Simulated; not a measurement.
## Molecular dynamics of CaO (part 4 of 4)

The same run, continued: CaO (24 atoms in the cell); DFT, PBE, plane waves, PAW, no spin polarisation; cutoff 420 eV, 2×2×2 k-mesh, Fermi–Dirac smearing of 0.086 eV. The structure was built on a prototype by a generator. The geometry comes from this level: r2SCAN. It belongs to a series of runs on one base structure; here: NVT, Langevin thermostat at 1000 K.

Geometry of the input (Å; fractional positions):
```
5.8064  0.0000  0.0000
0.0000  5.8064  0.0000
0.0000  0.0000  8.7096
Ca 0.0000  0.0000  0.0000
O  0.2500  0.2500  0.1667
Ca 0.0000  0.0000  0.3333
O  0.2500  0.2500  0.5000
Ca 0.0000  0.0000  0.6667
O  0.2500  0.2500  0.8333
Ca 0.0000  0.5000  0.0000
O  0.2500  0.7500  0.1667
Ca 0.0000  0.5000  0.3333
O  0.2500  0.7500  0.5000
Ca 0.0000  0.5000  0.6667
O  0.2500  0.7500  0.8333
Ca 0.5000  0.0000  0.0000
O  0.7500  0.2500  0.1667
Ca 0.5000  0.0000  0.3333
O  0.7500  0.2500  0.5000
Ca 0.5000  0.0000  0.6667
O  0.7500  0.2500  0.8333
Ca 0.5000  0.5000  0.0000
O  0.7500  0.7500  0.1667
Ca 0.5000  0.5000  0.3333
O  0.7500  0.7500  0.5000
Ca 0.5000  0.5000  0.6667
O  0.7500  0.7500  0.8333
```

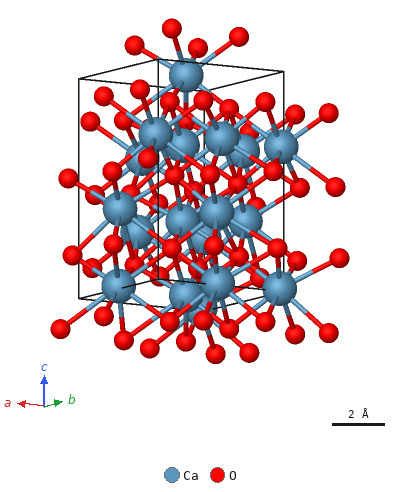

The geometry at step 25 of the log (ball-and-stick view of the cell of the calculation, seen at an oblique angle; bonded neighbours outside the cell are drawn too).

## Trajectory as extended XYZ, continued
```
24
Lattice="5.8064 0.0000 0.0000 0.0000 5.8064 0.0000 0.0000 0.0000 8.7096" Properties=species:S:1:pos:R:3:forces:R:3 step=20 time_fs=30.0 energy=-28638.53123 temperature=689.8
Ca    0.1782   -0.0064    0.1030   -1.8583  -0.8920  -2.1421
O     1.3180    1.4969    1.4097   -0.0659   0.7519   0.4259
Ca    0.0044    0.0436    2.9038    1.0036   0.0654   0.0904
O     1.5968    1.7271    4.3864   -0.5237  -0.5851  -0.2020
Ca    0.0296   -0.1191    5.7710   -0.4531   0.7165   0.8317
O     1.6667    1.3139    7.1579   -0.5320  -0.0200   0.9485
Ca   -0.1620    2.6083    0.1322   -0.3032   1.8278  -0.3532
O     1.2228    4.5989    1.3782    2.2057  -1.8419   1.2078
Ca   -0.0263    2.9329    3.1091    1.2668   1.1539  -0.9716
O     1.4018    4.5324    4.2982    0.0086   0.1626   0.1711
Ca    0.0596    2.9172    5.9343   -0.8618  -0.7514   0.2566
O     1.3964    4.1591    7.3430    0.3799   0.4645  -0.6476
Ca    2.9041   -0.1598    0.1027    1.0655   1.5427  -1.1166
O     4.1089    1.4420    1.2989    0.3855  -0.0053  -0.1127
Ca    3.1027    0.0076    2.8408   -1.2529   1.0897   0.8519
O     4.4292    1.7177    4.0652   -0.5162  -1.5245   0.9907
Ca    2.8899   -0.0021    5.8175    0.5272  -0.1142  -0.0638
O     4.5365    1.3640    7.0639    0.0299   0.7844  -0.1321
Ca    2.7830    3.0078   -0.0138   -0.1697  -1.4328   0.3509
O     4.3451    4.3886    1.4902   -0.7778  -0.3543   0.2126
Ca    2.9220    3.0317    2.8939   -0.5007  -0.7184   0.4919
O     4.2786    4.5053    4.3841    0.3852   0.2356  -0.0768
Ca    2.8206    2.8620    5.9362    1.2780   0.1047  -0.9046
O     4.3994    4.3982    7.3212   -0.7204  -0.6597  -0.1068
24
Lattice="5.8064 0.0000 0.0000 0.0000 5.8064 0.0000 0.0000 0.0000 8.7096" Properties=species:S:1:pos:R:3:forces:R:3 step=21 time_fs=31.5 energy=-28638.52602 temperature=651.0
Ca    0.1792   -0.0075    0.1051   -1.7663  -0.9763  -2.1489
O     1.3102    1.5128    1.4033   -0.0208   0.6487   0.5141
Ca    0.0140    0.0499    2.9015    0.9180   0.0933   0.0655
O     1.6027    1.7415    4.3874   -0.4966  -0.6275  -0.2145
Ca    0.0299   -0.1226    5.7650   -0.5146   0.7287   0.8965
O     1.6690    1.3071    7.1645   -0.4773  -0.0376   0.9042
Ca   -0.1726    2.5982    0.1419   -0.3165   1.9302  -0.4324
O     1.2307    4.5983    1.3820    2.1505  -1.7400   1.1628
Ca   -0.0229    2.9422    3.1186    1.3169   1.2459  -1.0544
O     1.3897    4.5456    4.3009    0.1161   0.1260   0.1521
Ca    0.0616    2.9155    5.9386   -0.8837  -0.7433   0.2976
O     1.4032    4.1442    7.3433    0.2855   0.5517  -0.6574
Ca    2.9141   -0.1607    0.1034    0.9941   1.5207  -1.1345
O     4.1059    1.4273    1.2974    0.3753   0.1058  -0.1479
Ca    3.1042    0.0100    2.8452   -1.2106   1.0829   0.8167
O     4.4429    1.7193    4.0549   -0.6351  -1.5345   1.0469
Ca    2.8862    0.0047    5.8134    0.5643  -0.1815  -0.0230
O     4.5530    1.3658    7.0480   -0.0633   0.7208  -0.0731
Ca    2.7754    3.0116   -0.0140   -0.1941  -1.4516   0.4054
O     4.3397    4.4005    1.4975   -0.6876  -0.4847   0.1892
Ca    2.9228    3.0343    2.8972   -0.4755  -0.6939   0.4387
O     4.2770    4.5208    4.3836    0.3469   0.1429  -0.0612
Ca    2.8182    2.8581    5.9385    1.3453   0.1773  -0.8402
O     4.3938    4.3899    7.3235   -0.6709  -0.6040  -0.1022
24
Lattice="5.8064 0.0000 0.0000 0.0000 5.8064 0.0000 0.0000 0.0000 8.7096" Properties=species:S:1:pos:R:3:forces:R:3 step=22 time_fs=33.0 energy=-28638.53776 temperature=652.4
Ca    0.1796   -0.0078    0.1059   -1.6248  -1.1009  -2.1017
O     1.3043    1.5291    1.3974    0.0136   0.5294   0.5980
Ca    0.0233    0.0549    2.8987    0.8379   0.1374   0.0440
O     1.6069    1.7553    4.3879   -0.4608  -0.6678  -0.2264
Ca    0.0298   -0.1271    5.7604   -0.5725   0.7581   0.9549
O     1.6689    1.3005    7.1711   -0.4198  -0.0594   0.8551
Ca   -0.1816    2.5884    0.1513   -0.3437   2.0409  -0.5141
O     1.2418    4.5958    1.3898    2.0497  -1.5865   1.0572
Ca   -0.0202    2.9532    3.1288    1.3548   1.3107  -1.1353
O     1.3774    4.5580    4.3029    0.2329   0.0896   0.1466
Ca    0.0631    2.9142    5.9413   -0.8960  -0.7408   0.3440
O     1.4111    4.1298    7.3442    0.1649   0.6423  -0.6737
Ca    2.9252   -0.1597    0.1034    0.9026   1.4714  -1.1466
O     4.1026    1.4126    1.2950    0.3832   0.2152  -0.1720
Ca    3.1057    0.0136    2.8505   -1.1699   1.0579   0.7703
O     4.4563    1.7188    4.0461   -0.7479  -1.5258   1.0786
Ca    2.8828    0.0107    5.8091    0.5892  -0.2325   0.0253
O     4.5669    1.3702    7.0314   -0.1546   0.6384  -0.0020
Ca    2.7674    3.0153   -0.0133   -0.2029  -1.4574   0.4581
O     4.3348    4.4110    1.5031   -0.5874  -0.6032   0.1835
Ca    2.9231    3.0358    2.8995   -0.4546  -0.6577   0.3849
O     4.2766    4.5359    4.3852    0.3015   0.0400  -0.0640
Ca    2.8162    2.8545    5.9403    1.4056   0.2367  -0.7671
O     4.3861    4.3818    7.3252   -0.6009  -0.5361  -0.0975
24
Lattice="5.8064 0.0000 0.0000 0.0000 5.8064 0.0000 0.0000 0.0000 8.7096" Properties=species:S:1:pos:R:3:forces:R:3 step=23 time_fs=34.5 energy=-28638.56434 temperature=680.6
Ca    0.1804   -0.0075    0.1050   -1.4517  -1.2349  -2.0109
O     1.3004    1.5463    1.3935    0.0331   0.3995   0.6627
Ca    0.0329    0.0591    2.8961    0.7534   0.1963   0.0178
O     1.6096    1.7679    4.3879   -0.4198  -0.7097  -0.2336
Ca    0.0289   -0.1324    5.7552   -0.6190   0.8031   1.0091
O     1.6671    1.2946    7.1778   -0.3511  -0.0984   0.8057
Ca   -0.1912    2.5800    0.1603   -0.3586   2.1495  -0.5910
O     1.2553    4.5922    1.4009    1.9219  -1.4005   0.9038
Ca   -0.0172    2.9657    3.1394    1.3632   1.3369  -1.2027
O     1.3668    4.5682    4.3040    0.3547   0.0621   0.1572
Ca    0.0641    2.9128    5.9430   -0.9034  -0.7416   0.3862
O     1.4183    4.1141    7.3445    0.0339   0.7522  -0.6852
Ca    2.9373   -0.1572    0.1019    0.8021   1.4003  -1.1392
O     4.0999    1.4001    1.2912    0.3909   0.3103  -0.1874
Ca    3.1057    0.0180    2.8564   -1.1182   1.0237   0.7200
O     4.4689    1.7146    4.0378   -0.8393  -1.4782   1.0827
Ca    2.8801    0.0142    5.8056    0.6003  -0.2590   0.0718
O     4.5807    1.3772    7.0145   -0.2552   0.5298   0.0790
Ca    2.7593    3.0181   -0.0123   -0.2103  -1.4529   0.5102
O     4.3304    4.4217    1.5093   -0.4815  -0.7111   0.1787
Ca    2.9231    3.0361    2.8996   -0.4323  -0.6188   0.3387
O     4.2786    4.5513    4.3899    0.2462  -0.0789  -0.0834
Ca    2.8137    2.8514    5.9415    1.4617   0.2748  -0.7000
O     4.3763    4.3736    7.3275   -0.5211  -0.4544  -0.0902
24
Lattice="5.8064 0.0000 0.0000 0.0000 5.8064 0.0000 0.0000 0.0000 8.7096" Properties=species:S:1:pos:R:3:forces:R:3 step=24 time_fs=36.0 energy=-28638.59770 temperature=695.3
Ca    0.1811   -0.0076    0.1020   -1.2399  -1.3703  -1.8787
O     1.2969    1.5640    1.3910    0.0470   0.2592   0.7102
Ca    0.0416    0.0637    2.8937    0.6807   0.2524  -0.0222
O     1.6137    1.7801    4.3867   -0.3982  -0.7639  -0.2341
Ca    0.0284   -0.1366    5.7489   -0.6539   0.8502   1.0612
O     1.6658    1.2893    7.1846   -0.2855  -0.1552   0.7563
Ca   -0.2018    2.5738    0.1688   -0.3377   2.2464  -0.6612
O     1.2718    4.5863    1.4152    1.7574  -1.1754   0.7132
Ca   -0.0133    2.9787    3.1495    1.3461   1.3450  -1.2586
O     1.3590    4.5766    4.3056    0.4619   0.0474   0.1742
Ca    0.0645    2.9122    5.9441   -0.9083  -0.7323   0.4163
O     1.4243    4.0966    7.3450   -0.0902   0.8764  -0.6873
Ca    2.9511   -0.1531    0.0991    0.6789   1.3016  -1.1154
O     4.0992    1.3893    1.2857    0.3854   0.3853  -0.1889
Ca    3.1052    0.0213    2.8626   -1.0710   0.9930   0.6661
O     4.4805    1.7096    4.0292   -0.9021  -1.4146   1.0724
Ca    2.8785    0.0163    5.8029    0.6037  -0.2838   0.1116
O     4.5940    1.3856    6.9968   -0.3591   0.4028   0.1725
Ca    2.7534    3.0194   -0.0116   -0.2341  -1.4289   0.5622
O     4.3253    4.4324    1.5167   -0.3550  -0.8111   0.1630
Ca    2.9218    3.0357    2.8987   -0.4028  -0.5786   0.2920
O     4.2815    4.5670    4.3965    0.1995  -0.2001  -0.1143
Ca    2.8104    2.8471    5.9420    1.5196   0.3168  -0.6374
O     4.3669    4.3648    7.3294   -0.4423  -0.3624  -0.0729
24
Lattice="5.8064 0.0000 0.0000 0.0000 5.8064 0.0000 0.0000 0.0000 8.7096" Properties=species:S:1:pos:R:3:forces:R:3 step=25 time_fs=37.5 energy=-28638.63548 temperature=693.5
Ca    0.1814   -0.0086    0.0982   -1.0125  -1.4913  -1.7329
O     1.2924    1.5791    1.3901    0.0569   0.1297   0.7335
Ca    0.0491    0.0692    2.8906    0.6260   0.3058  -0.0648
O     1.6187    1.7925    4.3845   -0.3942  -0.8307  -0.2298
Ca    0.0289   -0.1390    5.7426   -0.6819   0.8863   1.0986
O     1.6651    1.2853    7.1907   -0.2277  -0.2288   0.7106
Ca   -0.2130    2.5703    0.1760   -0.2825   2.3177  -0.7205
O     1.2922    4.5780    1.4306    1.5592  -0.9407   0.5108
Ca   -0.0087    2.9933    3.1586    1.3084   1.3229  -1.3024
O     1.3536    4.5832    4.3061    0.5542   0.0533   0.2027
Ca    0.0646    2.9121    5.9441   -0.9059  -0.7090   0.4355
O     1.4299    4.0785    7.3444   -0.2087   1.0086  -0.6795
Ca    2.9660   -0.1467    0.0964    0.5352   1.1708  -1.0931
O     4.1000    1.3799    1.2787    0.3715   0.4499  -0.1771
Ca    3.1046    0.0239    2.8692   -1.0343   0.9638   0.6054
O     4.4906    1.7039    4.0202   -0.9274  -1.3346   1.0454
Ca    2.8774    0.0165    5.8010    0.6078  -0.3065   0.1493
O     4.6065    1.3940    6.9778   -0.4616   0.2658   0.2790
Ca    2.7493    3.0189   -0.0104   -0.2747  -1.3756   0.6109
O     4.3196    4.4426    1.5220   -0.2054  -0.9015   0.1518
Ca    2.9208    3.0351    2.8988   -0.3761  -0.5348   0.2363
O     4.2853    4.5814    4.4018    0.1602  -0.3125  -0.1406
Ca    2.8072    2.8421    5.9420    1.5767   0.3564  -0.5736
O     4.3582    4.3553    7.3302   -0.3631  -0.2650  -0.0554
24
Lattice="5.8064 0.0000 0.0000 0.0000 5.8064 0.0000 0.0000 0.0000 8.7096" Properties=species:S:1:pos:R:3:forces:R:3 step=26 time_fs=39.0 energy=-28638.69445 temperature=718.7
Ca    0.1804   -0.0119    0.0941   -0.7865  -1.5799  -1.5805
O     1.2874    1.5922    1.3910    0.0678   0.0073   0.7411
Ca    0.0567    0.0756    2.8869    0.5781   0.3623  -0.1060
O     1.6222    1.8034    4.3827   -0.3913  -0.8953  -0.2199
Ca    0.0288   -0.1403    5.7372   -0.6946   0.9064   1.1137
O     1.6639    1.2835    7.1980   -0.1640  -0.3114   0.6524
Ca   -0.2228    2.5687    0.1812   -0.2187   2.3598  -0.7619
O     1.3160    4.5683    1.4479    1.3387  -0.7152   0.3007
Ca   -0.0034    3.0099    3.1678    1.2339   1.2510  -1.3340
O     1.3511    4.5879    4.3052    0.6273   0.0761   0.2542
Ca    0.0639    2.9108    5.9439   -0.8782  -0.6707   0.4483
O     1.4350    4.0621    7.3422   -0.3252   1.1350  -0.6636
Ca    2.9804   -0.1390    0.0934    0.3853   1.0199  -1.0655
O     4.1031    1.3735    1.2703    0.3397   0.4953  -0.1516
Ca    3.1037    0.0274    2.8764   -0.9956   0.9341   0.5256
O     4.4990    1.6942    4.0111   -0.9111  -1.2004   1.0077
Ca    2.8760    0.0150    5.7986    0.5999  -0.3139   0.1960
O     4.6184    1.4021    6.9613   -0.5655   0.1239   0.3744
Ca    2.7447    3.0158   -0.0084   -0.3122  -1.2975   0.6513
O     4.3133    4.4526    1.5271   -0.0378  -0.9784   0.1314
Ca    2.9210    3.0348    2.9001   -0.3520  -0.4869   0.1697
O     4.2901    4.5953    4.4040    0.1271  -0.4336  -0.1411
Ca    2.8057    2.8377    5.9406    1.6099   0.3833  -0.4976
O     4.3478    4.3460    7.3298   -0.2749  -0.1712  -0.0446
24
Lattice="5.8064 0.0000 0.0000 0.0000 5.8064 0.0000 0.0000 0.0000 8.7096" Properties=species:S:1:pos:R:3:forces:R:3 step=27 time_fs=40.5 energy=-28638.76500 temperature=781.2
Ca    0.1780   -0.0175    0.0891   -0.5645  -1.6336  -1.4255
O     1.2834    1.6064    1.3961    0.0731  -0.1288   0.7288
Ca    0.0656    0.0821    2.8834    0.5252   0.4202  -0.1526
O     1.6246    1.8141    4.3815   -0.3889  -0.9660  -0.1970
Ca    0.0281   -0.1407    5.7322   -0.6952   0.9222   1.1166
O     1.6627    1.2826    7.2074   -0.1070  -0.3918   0.5878
Ca   -0.2304    2.5672    0.1848   -0.1528   2.3858  -0.7844
O     1.3409    4.5565    1.4645    1.1112  -0.4930   0.1091
Ca    0.0031    3.0273    3.1771    1.1208   1.1332  -1.3532
O     1.3494    4.5908    4.3057    0.6930   0.1177   0.3048
Ca    0.0618    2.9097    5.9446   -0.8196  -0.6207   0.4490
O     1.4409    4.0472    7.3392   -0.4535   1.2511  -0.6497
Ca    2.9951   -0.1312    0.0900    0.2331   0.8592  -1.0254
O     4.1090    1.3702    1.2613    0.2881   0.5090  -0.1164
Ca    3.1024    0.0328    2.8855   -0.9412   0.8937   0.4180
O     4.5054    1.6803    4.0018   -0.8570  -1.0196   0.9652
Ca    2.8751    0.0140    5.7952    0.5776  -0.3164   0.2566
O     4.6284    1.4099    6.9469   -0.6612  -0.0184   0.4604
Ca    2.7388    3.0102   -0.0058   -0.3348  -1.2059   0.6879
O     4.3067    4.4620    1.5339    0.1353  -1.0313   0.1038
Ca    2.9223    3.0343    2.9010   -0.3245  -0.4326   0.0993
O     4.2950    4.6077    4.4062    0.0960  -0.5602  -0.1284
Ca    2.8065    2.8342    5.9384    1.6127   0.4097  -0.4168
O     4.3353    4.3374    7.3298   -0.1658  -0.0837  -0.0378
24
Lattice="5.8064 0.0000 0.0000 0.0000 5.8064 0.0000 0.0000 0.0000 8.7096" Properties=species:S:1:pos:R:3:forces:R:3 step=28 time_fs=42.0 energy=-28638.82750 temperature=818.6
Ca    0.1748   -0.0253    0.0831   -0.3551  -1.6574  -1.2817
O     1.2790    1.6211    1.4043    0.0827  -0.2690   0.7059
Ca    0.0754    0.0887    2.8802    0.4610   0.4762  -0.2036
O     1.6276    1.8241    4.3808   -0.3892  -1.0432  -0.1725
Ca    0.0277   -0.1395    5.7273   -0.6896   0.9296   1.1153
O     1.6597    1.2808    7.2178   -0.0482  -0.4737   0.5256
Ca   -0.2366    2.5657    0.1877   -0.0904   2.3977  -0.8040
O     1.3669    4.5442    1.4795    0.8854  -0.2799  -0.0544
Ca    0.0109    3.0449    3.1854    0.9953   1.0012  -1.3687
O     1.3468    4.5930    4.3076    0.7773   0.1680   0.3393
Ca    0.0581    2.9087    5.9456   -0.7419  -0.5540   0.4302
O     1.4463    4.0312    7.3347   -0.5811   1.3666  -0.6229
Ca    3.0104   -0.1222    0.0869    0.0783   0.6901  -0.9829
O     4.1159    1.3680    1.2527    0.2281   0.5024  -0.0735
Ca    3.0999    0.0391    2.8964   -0.8631   0.8385   0.3012
O     4.5117    1.6675    3.9936   -0.7969  -0.8485   0.9239
Ca    2.8746    0.0132    5.7928    0.5532  -0.3274   0.3204
O     4.6364    1.4166    6.9327   -0.7624  -0.1609   0.5538
Ca    2.7320    3.0045   -0.0020   -0.3459  -1.1063   0.7156
O     4.3003    4.4685    1.5413    0.3039  -1.0525   0.0744
Ca    2.9241    3.0336    2.9022   -0.2868  -0.3760   0.0305
O     4.3019    4.6173    4.4093    0.0393  -0.6604  -0.1198
Ca    2.8091    2.8307    5.9357    1.5949   0.4371  -0.3296
O     4.3212    4.3289    7.3291   -0.0491   0.0017  -0.0223
24
Lattice="5.8064 0.0000 0.0000 0.0000 5.8064 0.0000 0.0000 0.0000 8.7096" Properties=species:S:1:pos:R:3:forces:R:3 step=29 time_fs=43.5 energy=-28638.87795 temperature=834.4
Ca    0.1715   -0.0350    0.0772   -0.1596  -1.6527  -1.1533
O     1.2748    1.6345    1.4123    0.0890  -0.3949   0.6842
Ca    0.0858    0.0964    2.8774    0.3886   0.5247  -0.2459
O     1.6317    1.8327    4.3813   -0.4059  -1.1220  -0.1577
Ca    0.0277   -0.1377    5.7229   -0.6754   0.9228   1.1055
O     1.6536    1.2766    7.2304    0.0300  -0.5411   0.4552
Ca   -0.2429    2.5649    0.1896   -0.0198   2.3821  -0.8168
O     1.3940    4.5313    1.4954    0.6679  -0.0826  -0.2152
Ca    0.0192    3.0622    3.1917    0.8578   0.8622  -1.3684
O     1.3443    4.5950    4.3099    0.8717   0.2179   0.3623
Ca    0.0528    2.9069    5.9466   -0.6502  -0.4659   0.3795
O     1.4515    4.0158    7.3269   -0.6929   1.4673  -0.5646
Ca    3.0258   -0.1126    0.0839   -0.0758   0.5216  -0.9339
O     4.1232    1.3659    1.2452    0.1729   0.4917  -0.0356
Ca    3.0967    0.0450    2.9076   -0.7697   0.7759   0.1922
O     4.5171    1.6557    3.9878   -0.7215  -0.6836   0.8713
Ca    2.8745    0.0121    5.7913    0.5289  -0.3406   0.3777
O     4.6439    1.4220    6.9167   -0.8903  -0.3026   0.6748
Ca    2.7251    2.9996    0.0017   -0.3623  -1.0095   0.7419
O     4.2957    4.4725    1.5507    0.4611  -1.0531   0.0235
Ca    2.9259    3.0332    2.9057   -0.2371  -0.3208  -0.0427
O     4.3109    4.6235    4.4121   -0.0406  -0.7344  -0.1056
Ca    2.8120    2.8272    5.9321    1.5693   0.4589  -0.2366
O     4.3074    4.3208    7.3279    0.0637   0.0787   0.0082
24
Lattice="5.8064 0.0000 0.0000 0.0000 5.8064 0.0000 0.0000 0.0000 8.7096" Properties=species:S:1:pos:R:3:forces:R:3 step=30 time_fs=45.0 energy=-28638.91723 temperature=1007.2
Ca    0.1700   -0.0464    0.0723    0.0145  -1.6218  -1.0411
O     1.2707    1.6484    1.4206    0.0874  -0.5167   0.6614
Ca    0.0975    0.1050    2.8745    0.3005   0.5765  -0.2803
O     1.6339    1.8417    4.3842   -0.4258  -1.2115  -0.1500
Ca    0.0272   -0.1353    5.7190   -0.6555   0.9066   1.0902
O     1.6466    1.2694    7.2458    0.1129  -0.5776   0.3742
Ca   -0.2504    2.5652    0.1902    0.0528   2.3365  -0.8059
O     1.4220    4.5167    1.5124    0.4602   0.1109  -0.3691
Ca    0.0281    3.0806    3.1971    0.6907   0.7029  -1.3666
O     1.3424    4.5968    4.3127    0.9716   0.2766   0.3838
Ca    0.0469    2.9046    5.9479   -0.5495  -0.3627   0.3099
O     1.4551    4.0034    7.3168   -0.7822   1.5304  -0.4905
Ca    3.0416   -0.1028    0.0804   -0.2162   0.3453  -0.8715
O     4.1298    1.3640    1.2403    0.1277   0.4832  -0.0188
Ca    3.0933    0.0507    2.9196   -0.6584   0.7087   0.0717
O     4.5212    1.6430    3.9835   -0.6373  -0.5063   0.8194
Ca    2.8738    0.0098    5.7890    0.5038  -0.3527   0.4430
O     4.6503    1.4260    6.8997   -1.0290  -0.4401   0.8128
Ca    2.7175    2.9938    0.0040   -0.3881  -0.9068   0.7679
O     4.2933    4.4750    1.5633    0.6053  -1.0374  -0.0500
Ca    2.9266    3.0330    2.9110   -0.1683  -0.2694  -0.1322
O     4.3211    4.6281    4.4140   -0.1322  -0.8019  -0.0676
Ca    2.8158    2.8234    5.9267    1.5379   0.4804  -0.1264
O     4.2927    4.3120    7.3283    0.1772   0.1468   0.0354
```

## Results in brief

```json
{"quantity": "outcome", "value": "finished"}
{"quantity": "mean temperature over the second half", "value": "717 K"}
{"quantity": "trajectory", "value": "30 steps, 45 fs"}
{"quantity": "ensemble", "value": "nvt_langevin"}
{"quantity": "temperature in the input", "value": "1000 K"}
{"quantity": "time step", "value": "1.5 fs"}
{"quantity": "space group of the start (tolerance 0.01 Å)", "value": "Pm-3m (221)"}
{"quantity": "electrons treated", "value": "192"}
{"quantity": "potential energy (free energy of the electrons) (last step)", "value": "−28638.9172 eV"}
{"quantity": "Fermi energy (last step)", "value": "11.779 eV"}
{"quantity": "largest force (length of the vector) (last step)", "value": "2.472 eV/Å"}
{"quantity": "wall time", "value": "3.1 min (CPU time 11 min)"}
{"quantity": "peak memory", "value": "1.2 GiB"}
```

## Notes

The k-point mesh may be coarse for a cell of this size, so the results may not be converged. So short a trajectory is not equilibrated. The logged temperature at the start can lie below the typed one, since it is counted over all degrees of freedom.

Hardware used: 4 threads of Intel Xeon at 2.5 GHz (Skylake/Cascade Lake). The host was shared, and the program was a development build.
